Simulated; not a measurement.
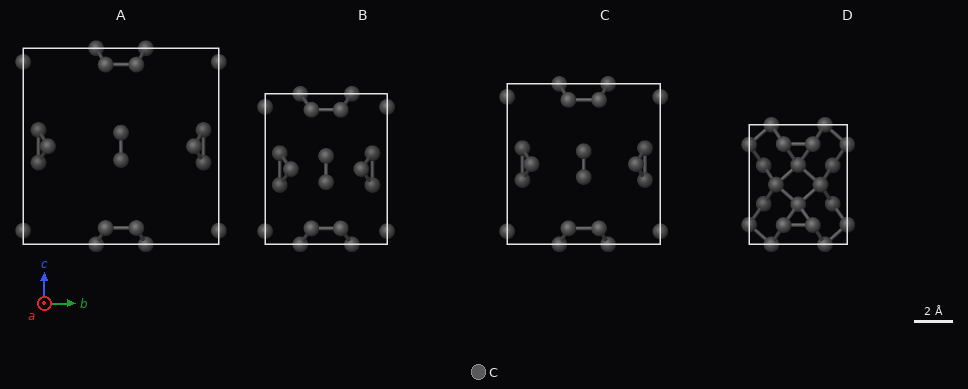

4 geometries from one relaxation of crystalline C (a generated structure, set up in Immm) (coarse preliminary run), in shuffled order. A ball-and-stick model of the conventional cell (2 times the calculation's cell), seen along the a axis. Lengths and directions refer to the drawn axes.

Method: DFT PBE, scalar-relativistic, plane waves, PAW. Settings: plane-wave cutoff 420 eV; k-point mesh 6 × 6 × 6; occupations gaussian; smearing width 0.1 eV; no spin polarisation; cell and atoms relaxed; force threshold 0.04 eV/Å; at most 70 steps.

> Put them in the order of the run, from the start to the converged end.

D, B, C, A. They are steps 0, 8, 30, 61, at +1593 meV per atom, +530 meV per atom, +125 meV per atom relative to the last. The largest moves relative to the cell, 1.51 Å, are those of C atoms. The volume changes by +197.4 %, with a 3.675 → 3.339 Å (−9.1 %), b 5.191 → 10.355 Å (+99.5 %), c 6.322 → 10.374 Å (+64.1 %). Some distances before and after: C–C 1.574 → 3.935 Å, C–C 2.121 → 4.445 Å, C–C 1.541 → 3.784 Å, C–C 2.087 → 1.446 Å. New near contacts form: C–C (2.09 → 1.45 Å), C–C (2.16 → 1.67 Å). Near contacts open: C–C (1.54 → 3.78 Å), C–C (1.57 → 3.94 Å). Bond angles that change, for instance: C–C–C 82.0° → 91.7°, C–C–C 79.2° → 74.1°, C–C–C 131.0° → 135.9°. The space group stays Immm (No. 71). After 50 accepted moves (61 points after the start) the energy has fallen by 1593 meV per atom. Largest force component: 5.1 eV/Å at the start, 0.024 eV/Å at the end. Pressure: 117.93 GPa at the start and 0.04 GPa at the end. The line search rejected the trial steps at points 12, 15, 22, 37, 39, 54 of the run, counted from 0. The SCF was repeated 5 times at an unchanged geometry on a basis and grid sized afresh for the cell, which shifted the energy by 136 meV per atom at most. The run took 11 min on 1 thread of Arm Neoverse V1 (shared host), peak memory 0.54 GiB.
